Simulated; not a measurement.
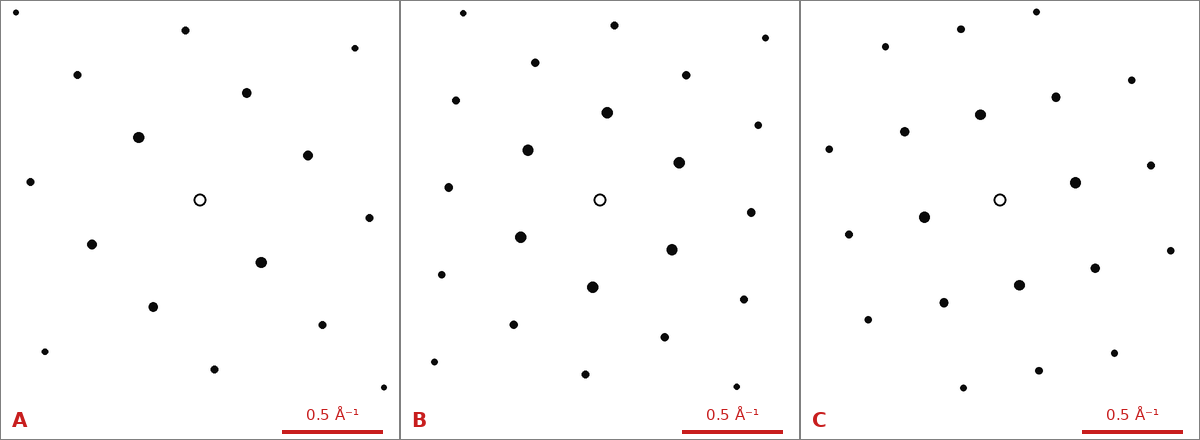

Computed electron diffraction patterns, 120 kV, single scattering only, B = 0.5 Å².

All three come from Ir, space group P6/mmm (No. 191), a = 2.64 Å, c = 2.58 Å (hexagonal axes). Structure: the geometry relaxed with the program, DFT r2SCAN, scalar-relativistic, plane waves, PAW; the starting structure was generated, so it need not be a known form of this composition.

Assign the zone axes [001], [100], [101] to A, B and C.

Answer. A is [101]: centred rectangular net of 0 1 0 at d = 2.29 Å and 1 0 -1 at d = 1.71 Å, at 68.0°. B is [001]: hexagonal net of 1 -1 0 at d = 2.29 Å and 1 0 0 at d = 2.29 Å, at 60.0°. C is [100]: rectangular net of 0 0 1 at d = 2.58 Å and 0 1 0 at d = 2.29 Å, at 90.0°.

Run time: the r2SCAN cell relaxation behind this took 98 s of wall time on one thread (processor not recorded). The program was a development build.
